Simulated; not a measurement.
SbAs

Input

```
crystal:
  lattice:
    - [3.9486648776, 0.0, 0.0]
    - [-1.9743324388, 3.419644095, 0.0]
    - [0.0, 0.0, 3.8369427551]
  atoms:
    - { symbol: Sb, position: [0.0, 0.0, 0.0] }
    - { symbol: As, position: [0.3333333333, 0.6666666667, 0.5] }
kpoints:
  mp_grid: { grid: [13, 13, 12] }
scf:
  occupations: { method: fermi_dirac, width: 0.03 }
hamiltonian:
  xc: pbe
  pseudopotentials: { kind: paw }
output:
  forces: true
  stress: true
  eigenvalues: true
  efg: { contact_densities: true }
  write_density: true
  write_potential: true
  elf: true
  volumetric_format: npy
```

Launched as:

```sh
dft run input.yaml --threads 1 --pin off --max-ram 2048MiB --backend cpu --events-out ev --progress --plain --runs-dir out
```

Below, planes, directions and counts refer to the conventional cell (a = 3.95 Å, b = 3.95 Å, c = 3.84 Å, α = 90.00°, β = 90.00°, γ = 120.00°).

Space group P-6m2.

All numbers below come from DFT, PBE, PAW with the program's default frozen-core files, scalar-relativistic.

Core electrons are frozen (PAW), and the valence fields are smoothed inside the atomic spheres.

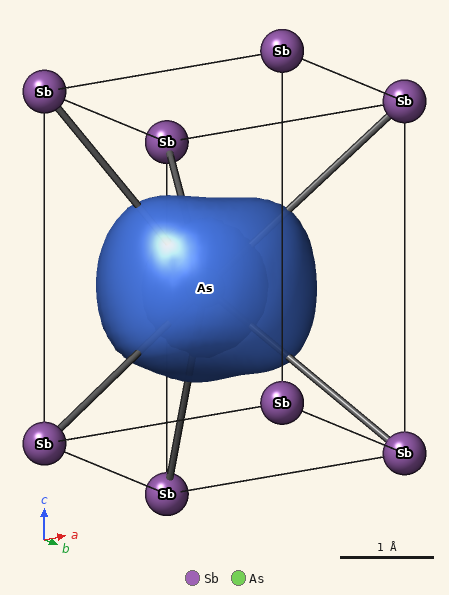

Figure 1. Isosurface of the electron localisation function at 0.6 (blue), seen at an oblique angle. Only the valence region is drawn (cores and ρ < 0.01 e/Å³ removed). Sticks mark near contacts.

Question: Describe the localisation domains.

Answer: The ELF exceeds this value in one region wrapped around As (its valence shell), counted in one cell of 2 atoms. Regions shared between cells count once. Along the contacts the grid gives the following. Sb–As (2.98 Å): the ELF is about 0.50 at the midpoint.

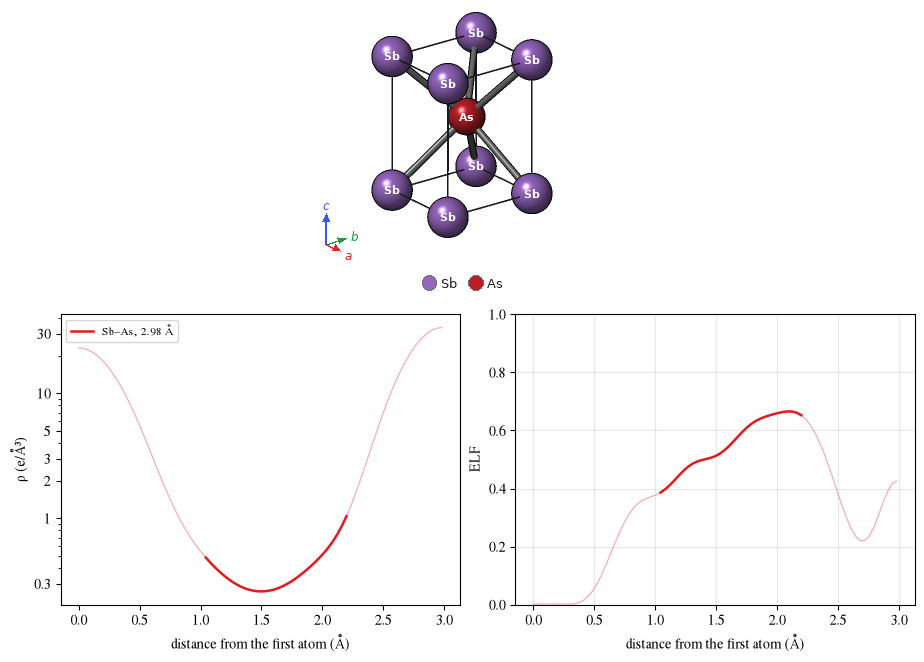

Figure 2. Valence electron density and electron localisation function along straight lines between neighbouring atoms. Thin, pale parts lie inside the atomic spheres. The structure is drawn too.

Question: What can be read from the curves?

Answer: Sb–As (2.98 Å): the density is about 0.26 e/Å³ at the midpoint; the ELF is about 0.50 at the midpoint.

Question: Does the calculation give a band gap?

Answer: It has no gap at the Fermi level in this calculation.

Cost: the run behind this (2 atoms in its input) took 36 s (wall time) on one thread of Arm Neoverse N1. The host was shared with other jobs. The program was a development build.
